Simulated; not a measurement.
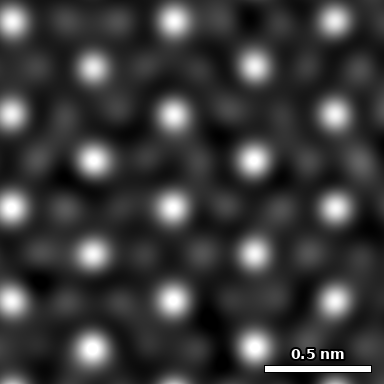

Dark-field STEM-like image of ThGe2 (P6/mmm, No. 191). Simulation: incoherent imaging, intensity Z^1.6 per atom, probe width 1.30 Å, thin sample. The probe carries 15 % of its weight in a tail 2.5 times as wide. The speckle of an amorphous layer was added. Atomic positions: the end point of a relaxation at fixed volume with DFT PBE, scalar-relativistic, plane waves, PAW; the starting structure was generated, so it need not be a known form of this composition.

```cif
data_structure
_symmetry_space_group_name_H-M 'P6/mmm'
_symmetry_Int_Tables_number 191
_cell_length_a 4.4515
_cell_length_b 4.4515
_cell_length_c 4.0253
_cell_angle_alpha 90.000
_cell_angle_beta 90.000
_cell_angle_gamma 120.000
_cell_volume 69.08
loop_
_atom_site_label
_atom_site_type_symbol
_atom_site_symmetry_multiplicity
_atom_site_Wyckoff_symbol
_atom_site_fract_x
_atom_site_fract_y
_atom_site_fract_z
_atom_site_occupancy
Th1 Th 1 a 0.00000 0.00000 0.00000 1
Ge1 Ge 2 d 0.33333 0.66667 0.50000 1
```

Q: Which beam direction gives this image, [212], [210], [100] or [001]? (Directions equivalent by symmetry count as one.)

A: [001]. The projected cells are 2.23 × 2.78 Å, 90° for [212]; 2.23 × 4.03 Å, 90° for [210]; 3.86 × 4.03 Å, 90° for [100]; 4.45 × 4.45 Å, 120° for [001], and the image repeats as the [001] one does.

Timing: a run of the PBE fixed-volume relaxation behind this (3 atoms in its input) took 35 s of wall time on 2 threads (processor not recorded). The command was `dft run input.yaml --threads 2 --pin off --max-ram 2662MiB --backend cpu --events-out ev --progress --plain --runs-dir out`. The program was a development build.
